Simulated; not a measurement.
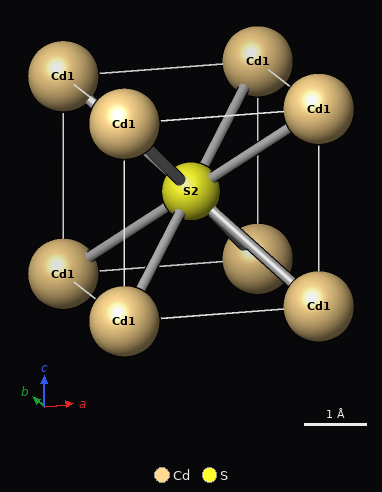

The structure as given in the input (ball-and-stick view of the cell of the calculation, seen slightly off an axis; atoms are numbered from 1 in the order of the input). Near neighbours in the crystal (not all of them lie inside the picture): Cd has 8 S at 2.87 Å; S has 8 Cd at 2.87 Å.

**Run report: CdS, single-point calculation**

The run: single-point calculation of CdS (Pm-3m, 2 atoms in the cell). Method and program: DFT r2SCAN+D3(BJ), scalar-relativistic, plane waves, PAW, no spin polarisation.

It belongs to a series of runs on one base structure; here: volume × 0.950 of the coarse rest volume. Figures and captions count atoms from 1; the log counts them from 0 in places.

## Log
```
Warning: the engine holds no damping parameters fitted to this dispersion correction and functional, so the run takes those fitted to r2scan beside the three-body term, which d3bj leaves out (hamiltonian.dispersion, under Limitations)
Engine: dft, x86_64-unknown-linux-gnu
Pseudopotentials: kind: paw
Pseudopotential: Cd, paw, valence charge 20, recommended cutoff 500 eV (meta_gga), Cd.paw
Pseudopotential: S, paw, valence charge 6, recommended cutoff 500 eV (meta_gga), S.paw
Functional definition: r2SCAN
  parameter k0 = 0.174
  parameter k1 = 0.065
  parameter a1 = 4.9479
  exchange = r2scan_x(k0 = k0, k1 = k1, a1 = a1)
  correlation = r2scan_c
Crystal: 2 atoms, lattice volume = 36.350 Å³
Basis set: ecut = 500 eV, 925 PW (Γ), exchange–correlation on 100×100×100 points (64 copies of the dense FFT grid, shifted against one another)
Bands: 17, of which v1, the nominal top of the filled ones, is band 13 counted from 1 (12 counted from 0)
Symmetry: 48 space group operations
Space group: Pm-3m (ITA 221), of the structure as read, at distance tolerance 3.3e-5 Å
k-points: 84 of 1728
Non-local potential: Cd, projectors of the file, l = 0: 3, l = 1: 2, l = 2: 2, l = 3: 1
Non-local potential: S, projectors of the file, l = 0: 2, l = 1: 2, l = 2: 2
PAW form: soft (Blöchl's): semilocal exchange-correlation on the pseudo side does not see the compensation charge
PAW frozen core: Cd, regenerated for the run's functional (the file was generated under x = pbe(κ = 0.804, μ = 0.2195149727645171), c = pbe(β = 0.06672455060314922))
PAW frozen core: S, regenerated for the run's functional (the file was generated under x = pbe(κ = 0.804, μ = 0.2195149727645171), c = pbe(β = 0.06672455060314922))
PAW one-centre angular grid: Cd, 590 points (default); XC on 160 Gauss nodes
PAW one-centre angular grid: S, 302 points (default); XC on 160 Gauss nodes
Initial density: superposition of atomic densities (neutral atoms: chi_scale 0, normalization atom), corrected by the library's trained network
Initial wavefunctions: pseudopotential atomic-orbital guess
Functional: x = r2scan, c = r2scan; τ floored in thin density (d = 2e-4 eV/Å³)
SCF iter   1: F=—  HF=-9174.691911 eV  |F-HF|=—  |Δ(HF+E_count)|=         —  Δρ=1.11e-2  dr2=5.32e-2  dr2_τ=2.00e-2  ethr=1.77e-3  ⟨swp⟩=4.6  Hψ=6672  notcnv=0
preconditioner: auto → none  [metal: Δε(μ)=0.030 eV  Ē_g=13.562 eV  σ=0.150 eV  W_gap=0.05  n_scr=6 (ndim 8)  ℏωp=26.1 eV  f_vac=0.000  D(μ)=0.68/eV (n_scr^D=0)  sad-step TF]
SCF iter   2: F=—  HF=-9174.708519 eV  |F-HF|=—  |Δ(HF+E_count)|=   1.66e-2  Δρ=6.94e-3  dr2=2.12e-2  dr2_τ=8.68e-4  ethr=2.05e-4  ⟨swp⟩=1.4  Hψ=2147  notcnv=0
SCF iter   3: F=—  HF=-9174.707152 eV  |F-HF|=—  |Δ(HF+E_count)|=   1.37e-3  Δρ=7.47e-4  dr2=1.19e-4  dr2_τ=7.96e-6  ethr=8.14e-5  ⟨swp⟩=2.0  Hψ=1975  notcnv=0
SCF iter   4: F=—  HF=-9174.707300 eV  |F-HF|=—  |Δ(HF+E_count)|=   1.49e-4  Δρ=2.57e-4  dr2=3.33e-5  dr2_τ=1.43e-6  ethr=4.59e-7  ⟨swp⟩=2.0  Hψ=2205  notcnv=0
SCF iter   5: F=—  HF=-9174.707298 eV  |F-HF|=—  |Δ(HF+E_count)|=   2.60e-6  Δρ=1.72e-4  dr2=1.08e-5  dr2_τ=5.36e-7  ethr=1.28e-7  ⟨swp⟩=2.1  Hψ=2189  notcnv=0
SCF iter   6: F=—  HF=-9174.707295 eV  |F-HF|=—  |Δ(HF+E_count)|=   3.19e-6  Δρ=5.97e-5  dr2=1.43e-6  dr2_τ=3.18e-8  ethr=4.15e-8  ⟨swp⟩=2.3  Hψ=2083  notcnv=0
SCF iter   7: F=-9174.707294 eV  HF=-9174.707294 eV  |F-HF|=3.93e-8  |Δ(HF+E_count)|=   4.47e-7  Δρ=1.12e-5  dr2=4.18e-8  dr2_τ=5.11e-10  ethr=3.85e-10  ⟨swp⟩=5.8  Hψ=8326  notcnv=0
SCF 1 converged in 7 iterations: F = -9174.707294 eV  dr2 = 4.18e-8
  greatest PAW one-centre occupation: 1.002 electrons in one spin orbital (limit 2), on the Cd atom at site 0 (counted from 0), in its partial waves of l = 1
SCF converged after 7 iterations
Free energy (F): -9174.707294 eV
Harris-Foulkes:  -9174.707294 eV  (|F-HF|=3.93e-8)
Internal energy: -9174.651468 eV  (E = F + TS)
E sigma→0 (E₀):  -9174.679381 eV
Entropy (-TS):   -0.055826 eV (-27.913 meV/atom)
Fermi energy:    12.303649 eV
--- Per-component energies (eV) ---
  E_band       = -420.065304
  E_kinetic    = 613.922407
  E_local      = -3324.093314  (includes V_loc(G=0)·N_el)
  E_nonlocal   = 64.562046
  E_hartree    = 1556.478839
  E_xc         = -260.491244
  E_vxc        = -340.239112  (∫ρ·V_xc dr)
  E_paw        = -4716.926563  (= ΣΔE_a)
  E_vpaw       = -568.439188  (= ΣTr[D̂ρ^β])
  E_aug_tail   = 0.000006  (compensation charges beyond the density's cutoff)
  E_vtau       = 21.279118  (kinetic-family band-sum trace: ∫τ·v_τ [+ j·A + Jᵃ·Aᵃ] dr)
  E_ewald      = -3107.026567
  E_disp       = -0.402540  (pairwise vdW)
  E_core_change = -0.674537  (= ΣΔE_core)
  E_smearing   = -0.055826  (= −TS)
  E_closure    = -0.000000  (closes the sum)
  Σ components = -9174.707294   (vs F -9174.707294, Δ=0.00e0)
--- Forces (eV/Å), atoms counted from 1 ---
  atom   1  Cd    -0.00000000    -0.00000000    -0.00000000
  atom   2  S      0.00000000    -0.00000000    -0.00000000
  max |Σ_I F_I| component: 6.05e-30 eV/Å
--- Stress (GPa, compression-positive) ---
        4.180360       0.000000      -0.000000
       -0.000000       4.180360       0.000000
       -0.000000       0.000000       4.180360
  P = ⅓ Tr σ = 4.1804 GPa (41.804 kbar)
--- Band table (eV; the first three rows and the last of 84) ---
  k-point 0: bands = ["-93.2715", "-53.4363", "-53.4363", "-53.4363", "-2.2792", "2.8280", "2.8280", "3.5128", "3.5128", "3.5128", "10.7981", "10.7981", "10.7981", "12.0579", "19.2104", "19.2104", "25.5612"]
  k-point 1: bands = ["-93.2715", "-53.4369", "-53.4363", "-53.4363", "-2.2141", "2.8333", "2.8527", "3.4887", "3.4887", "3.5150", "9.9699", "10.8808", "10.8808", "12.7417", "19.2362", "19.4873", "24.7036"]
  k-point 2: bands = ["-93.2714", "-53.4384", "-53.4362", "-53.4362", "-2.0264", "2.8479", "2.9153", "3.4244", "3.4244", "3.5212", "8.7214", "11.1138", "11.1138", "13.6254", "19.3104", "20.0743", "23.3323"]
  k-point 83: bands = ["-93.2705", "-53.4434", "-53.4434", "-53.4434", "0.7340", "2.6304", "2.6304", "2.6304", "3.7435", "3.7435", "9.9623", "9.9623", "9.9623", "14.1685", "14.1685", "14.1685", "15.9450"]
```

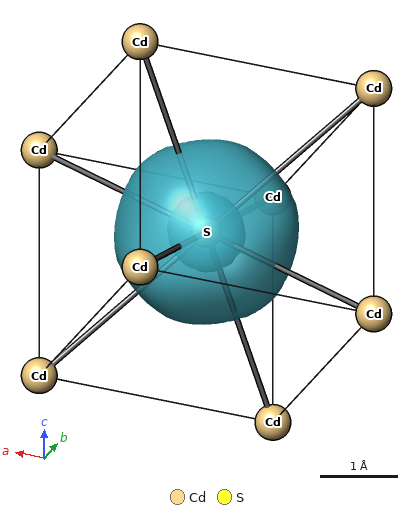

Isosurface of the ELF at 0.65 (cyan), seen at an oblique angle. Only the valence region is drawn (cores and ρ < 0.01 e/Å³ removed). Sticks mark near contacts. The outline is the cell set on symmetry axes. Profiles from the grid: Cd–S (2.87 Å): the ELF peaks at about 0.85 in the valence shell of S, 0.8 Å from its nucleus, and drops to about 0.10 between the two atoms (a polar contact without a shared pair, in a metal). The plotted fields are those of the smooth pseudo-waves, so they aren't physical inside the PAW spheres.

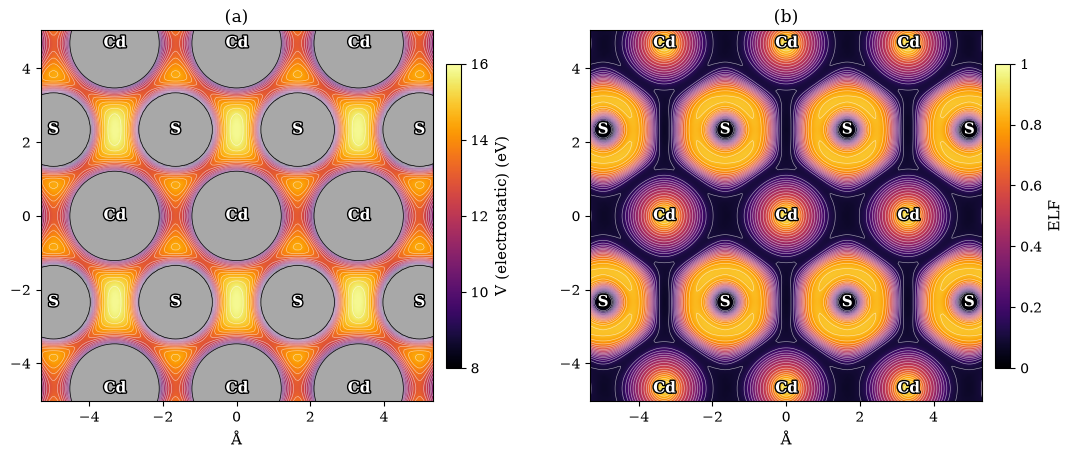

(a) electrostatic potential (local pseudopotential plus Hartree) felt by an electron; (b) ELF on the (011̄) plane of the conventional cell. Grey discs, where drawn, cover atomic cores. The plane passes through Cd and S nuclei. Cd–S (2.87 Å): the ELF peaks at about 0.85 in the valence shell of S, 0.8 Å from its nucleus, and drops to about 0.10 between the two atoms (a polar contact without a shared pair, in a metal). The strong features right at Cd lie inside the PAW spheres (semicore, d or f shells) and say nothing about bonding. Outside the cores the potential energy rises away from the atoms and is highest about 1.6 Å from the nearest atoms; outside the discs it spans about 8 eV, and its zero is arbitrary.

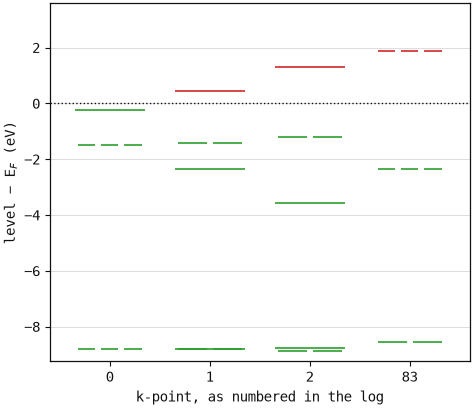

Kohn–Sham levels near the Fermi level (dotted) at the few k-points that the log prints; levels within 0.02 eV of each other stand side by side. The system is metallic on the full mesh.

This output came from the following input.

## Input
```yaml
crystal:
  lattice:
    - [3.3126, 0.0, 0.0]
    - [0.0, 3.3126, 0.0]
    - [0.0, 0.0, 3.3126]
  atoms:
    - { symbol: Cd, position: [0.0, 0.0, 0.0] }
    - { symbol: S, position: [0.5, 0.5, 0.5] }
basis:
  ecutwfc: 500
kpoints:
  mp_grid: { grid: [12, 12, 12] }
hamiltonian:
  xc: r2scan
  dispersion: d3bj
scf:
  occupations: { method: fermi_dirac, width: 0.15 }
output:
  forces: true
  stress: true
  eigenvalues: true
  write_density: true
  write_potential: true
  elf: true
  volumetric_format: npy
```

Launch command:
```bash
dft run input.yaml --threads 1 --pin off --max-ram 2560MiB --backend cpu --events-out ev --progress --plain --runs-dir out
```

## Summary

- outcome: converged
- space group (tolerance 0.01 Å): Pm-3m (221)
- electrons treated: 26
- free energy: −9174.7073 eV
- Fermi energy: 12.304 eV
- gap on the k-point mesh: none (metallic)
- pressure: 4.18 GPa
- largest force (length of the vector): under 0.001 eV/Å
- hardware: 1 thread of Intel Xeon (Granite Rapids), 64 GiB of memory available, shared host
- wall time: 4.4 s
- peak memory: 0.47 GiB

## Notes

Results are sensitive to the k-point mesh. Notes on the run: the dispersion correction has no parameters fitted for this combination and takes those fitted for r2SCAN with other terms.
